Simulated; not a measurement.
## A series of single points on Al

System: Al (C2/c, 2 atoms in the cell).
Method: DFT, LDA (PW92), plane waves (420 eV) with PAW, scalar-relativistic, no spin polarisation.

The 5 runs differ only in the geometry, by an even scaling of the cell at fixed fractional positions.

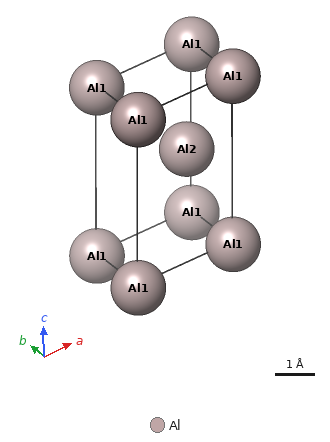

Figure 1. The structure of run 3 (spheres-only view of the reduced cell, seen at an oblique angle; atoms are numbered from 1 in the order of the input).

### Input of run 3
```yaml
crystal:
  lattice:
    - [-3.2535034935, 2.8506432264, 1.3525486938]
    - [2.8506432264, -3.2535034935, 1.3525486938]
    - [2.3641658194, 2.3641658194, -2.0903880108]
  atoms:
    - { symbol: Al, position: [0.9895142962, 0.0104857038, 0.0] }
    - { symbol: Al, position: [0.7604857038, 0.2395142962, 0.5] }
hamiltonian:
  xc: lda
  pseudopotentials:
    kind: paw
    paw:
      Al: "pseudopotentials/Al.paw"
basis:
  ecutwfc: 420
  fft_grid_basis: typed
kpoints:
  mp_grid: { grid: [18, 18, 12], shift: [0, 0, 0] }
magnetization:
  spin_polarized: false
scf:
  occupations: { method: fermi_dirac, width: 0.1 }
  lower_state_search: "off"
output:
  stress: true
```

Lattice vectors (Å) and fractional positions of run 3:
```
  -3.253503    2.850643    1.352549
   2.850643   -3.253503    1.352549
   2.364166    2.364166   -2.090388
Al  0.989514  0.010486  0.000000
Al  0.760486  0.239514  0.500000
```

Run 2 differs from it as follows:
```diff
-    - [-3.2535034935, 2.8506432264, 1.3525486938]
-    - [2.8506432264, -3.2535034935, 1.3525486938]
-    - [2.3641658194, 2.3641658194, -2.0903880108]
+    - [-3.2095318398, 2.8121162979, 1.3342687679]
+    - [2.8121162979, -3.2095318398, 1.3342687679]
+    - [2.3322137158, 2.3322137158, -2.0621360609]
```

### Results, with one run withheld

| run | volume per atom (Å³) | free energy per atom, from the lowest run given (meV) | pressure (GPa) |
| --- | --- | --- | --- |
| 1 | 15.593 | 29.47 | 7.60 |
| 2 | 16.271 | ? | ? |
| 3 | 16.949 | 0.00 | −0.08 |
| 4 | 17.627 | 6.39 | −2.84 |
| 5 | 18.983 | 48.50 | −6.81 |

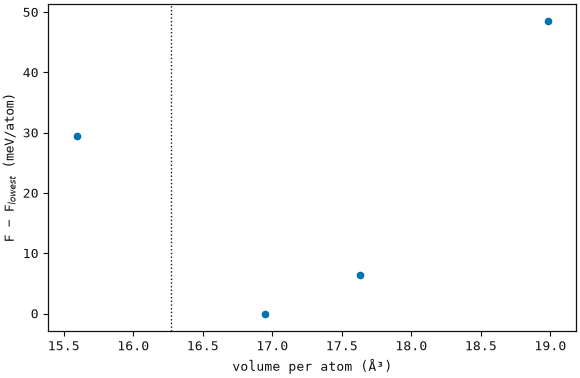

Figure 2. Free energy per atom of the runs given; the dotted line marks run 2.

Estimate the energy of run 2 from the others.

A quadratic polynomial in V^(−2/3) (the Birch–Murnaghan form), fitted to the 4 runs given, misses them by at most 0.11 meV per atom. With x = V^(−2/3) − 0.14999 Å⁻², it reads F = 1.124 − 1270.6 x + 3.9497e+05 x² (meV per atom). At run 2 it gives 6.87 meV per atom, and the run itself gives 6.64. The slope of the fit gives a pressure −dF/dV of 3.34 GPa there, and the run prints 3.34 GPa. The fit has its minimum at 16.942 Å³ per atom, where V d²F/dV² gives 76.3 GPa. Cell shape and fractional positions are held, so this is the stiffness under even scaling; the relaxed bulk modulus wasn't computed.

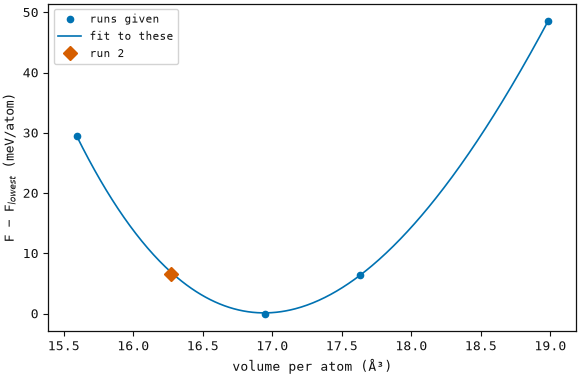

Figure 3. The fit and the withheld run.

### Output, shortened to warnings, some set-up lines, iterations and results (run 2)
```
Warning: [file] the record states the generating functional pbe (its physics header spells it `PBE`), which answers neither for hamiltonian.xc's functional nor for the lda family's — results may be inconsistent (PPs are generated against a specific XC)
Basis set: ecut = 420 eV, 643 PW (Γ)
Symmetry: 4 space group operations
k-points: 1037 of 3888
Initial density: superposition of atomic densities (neutral atoms: chi_scale 0, normalization atom), corrected by the library's trained network
[...]
SCF iter   1: F=—  HF=-1025.580699 eV  |F-HF|=—  |Δ(HF+E_count)|=         —  Δρ=3.71e-3  dr2=4.54e-3  ethr=1.77e-3  ⟨swp⟩=5.1  Hψ=59194  notcnv=0
SCF iter   2: F=—  HF=-1025.579608 eV  |F-HF|=—  |Δ(HF+E_count)|=   1.09e-3  Δρ=2.29e-3  dr2=1.82e-3  ethr=7.57e-5  ⟨swp⟩=1.0  Hψ=15555  notcnv=0
SCF iter   3: F=—  HF=-1025.578854 eV  |F-HF|=—  |Δ(HF+E_count)|=   7.54e-4  Δρ=1.46e-4  dr2=1.35e-5  ethr=3.04e-5  ⟨swp⟩=2.0  Hψ=10374  notcnv=0
SCF iter   4: F=—  HF=-1025.578852 eV  |F-HF|=—  |Δ(HF+E_count)|=   1.91e-6  Δρ=1.04e-4  dr2=1.39e-5  ethr=2.25e-7  ⟨swp⟩=2.0  Hψ=9432  notcnv=0
SCF iter   5: F=-1025.578848 eV  HF=-1025.578848 eV  |F-HF|=2.61e-9  |Δ(HF+E_count)|=   4.52e-6  Δρ=4.79e-6  dr2=3.63e-9  ethr=2.25e-7  ⟨swp⟩=1.9  Hψ=9150  notcnv=0
SCF iter   6: F=-1025.578848 eV  HF=-1025.578848 eV  |F-HF|=6.62e-11  |Δ(HF+E_count)|=   6.87e-9  Δρ=9.17e-7  dr2=1.41e-10  ethr=6.05e-11  ⟨swp⟩=1.3  Hψ=21473  notcnv=0
SCF 1 converged in 6 iterations: F = -1025.578848 eV  dr2 = 1.41e-10
SCF converged after 6 iterations
Free energy (F): -1025.578848 eV
Harris-Foulkes:  -1025.578848 eV  (|F-HF|=6.62e-11)
Internal energy: -1025.553344 eV  (E = F + TS)
E sigma→0 (E₀):  -1025.566096 eV
Entropy (-TS):   -0.025504 eV (-12.752 meV/atom)
Fermi energy:    7.806203 eV
--- Per-component energies (eV) ---
  E_band       = 20.029159
  E_kinetic    = 46.918149
  E_local      = 16.294323  (includes V_loc(G=0)·N_el)
  E_nonlocal   = 22.650487
  E_hartree    = 0.764870
  E_xc         = -79.106060
  E_vxc        = -59.097522  (∫ρ·V_xc dr)
  E_paw        = -886.837406  (= ΣΔE_a)
  E_vpaw       = -8.266015  (= ΣTr[D̂ρ^β])
  E_aug_tail   = -0.000008  (compensation charges beyond the density's cutoff)
  E_ewald      = -146.349132
  E_core_change = 0.111433  (= ΣΔE_core)
  E_smearing   = -0.025504  (= −TS)
  E_closure    = 0.000000  (closes the sum)
  Σ components = -1025.578848   (vs F -1025.578848, Δ=0.00e0)
--- Stress (GPa, compression-positive) ---
        3.371339      -0.071818      -0.009649
       -0.071818       3.371339      -0.009649
       -0.009649      -0.009649       3.290704
  P = ⅓ Tr σ = 3.3445 GPa (33.445 kbar)
```

The program warns: the PAW datasets were made with another functional.

Time and hardware: 5 timed runs behind this (inputs of 2 atoms) took 6.3 to 7.4 s of wall time each (median 7.2 s), on 2 threads (processor not recorded). The program was a development build.
